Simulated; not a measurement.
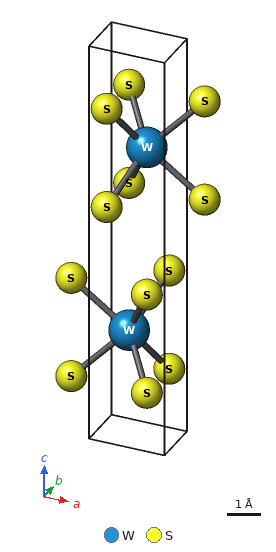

Reference structure: solid WS2 (built on the 2H (MoS2) bulk type). The picture is a ball-and-stick view of the cell of the calculation, seen slightly off an axis.

Method: DFT, HSE06, plane waves, PAW. (plane-wave cutoff 420 eV; k-point mesh 6 × 6 × 2; occupations fixed; no spin polarisation)

Now this is done to it. All lengths are scaled by −2.0 % (volume −5.9 %) and the S atoms are displaced by 0.05 Å relative to the cell: S3 0.05 Å along +c. No relaxation follows.

Input file:
```yaml
crystal:
  lattice:
    - [3.1065473675, 0.0, 0.0]
    - [-1.5532736837, 2.6903489383, 0.0]
    - [0.0, 0.0, 12.2412491414]
  atoms:
    - { symbol: W, position: [0.3333333333, 0.6666666667, 0.25] }
    - { symbol: W, position: [0.6666666667, 0.3333333333, 0.75] }
    - { symbol: S, position: [0.6666666667, 0.3333333333, 0.3791820562] }
    - { symbol: S, position: [0.6666666667, 0.3333333333, 0.1208179438] }
    - { symbol: S, position: [0.3333333333, 0.6666666667, 0.8791820562] }
    - { symbol: S, position: [0.3333333333, 0.6666666667, 0.6208179438] }
kpoints:
  mp_grid: { grid: [6, 6, 2] }
  band_path:
    path:
      - [0.0, 0.0, 0.0]
      - [0.5, 0.0, 0.0]
      - [0.3333333333, 0.3333333333, 0.0]
      - [0.0, 0.0, 0.5]
      - [0.5, 0.0, 0.5]
      - [0.3333333333, 0.3333333333, 0.5]
      - [-0.177083, 0.351562, 0.0]
    npoints: 1
hamiltonian:
  xc: hse06
scf:
  occupations: { method: fixed }
  n_extra_bands: 5
output:
  forces: true
  stress: true
  eigenvalues: true
  write_density: true
  write_potential: true
  elf: true
  volumetric_format: npy
```

Q: Predict the response.

A: Among the bonded contacts that change: S–W 2.407 → 2.391 Å. The space group stays P6_3/mmc (No. 194). It costs 18.6 meV per atom. Pressure: −1.2 GPa before, 4.1 GPa after. The principal stresses (compression positive) are 1.3 GPa along c and 5.6 GPa across it. The largest forces, 0.28 eV/Å, act on S3, S4, S5 and S6; on S3 it points along −c. The forces point straight back along the displacements (cosine −1.00).

The changed structure in the same view:

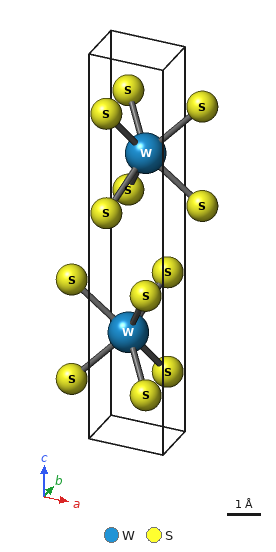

Limits of the set-up: without a dispersion correction the spacing of layers or molecules that only dispersion holds together is unreliable.

Of two timed runs behind this (HSE06 single point; inputs of 6 atoms), the shorter needed 34 s of wall time and the longer 36 s, on one NVIDIA H100 GPU, with 2 threads of AMD EPYC 7R13 (Zen 3). The hosts were shared with other jobs. The program was a development build.
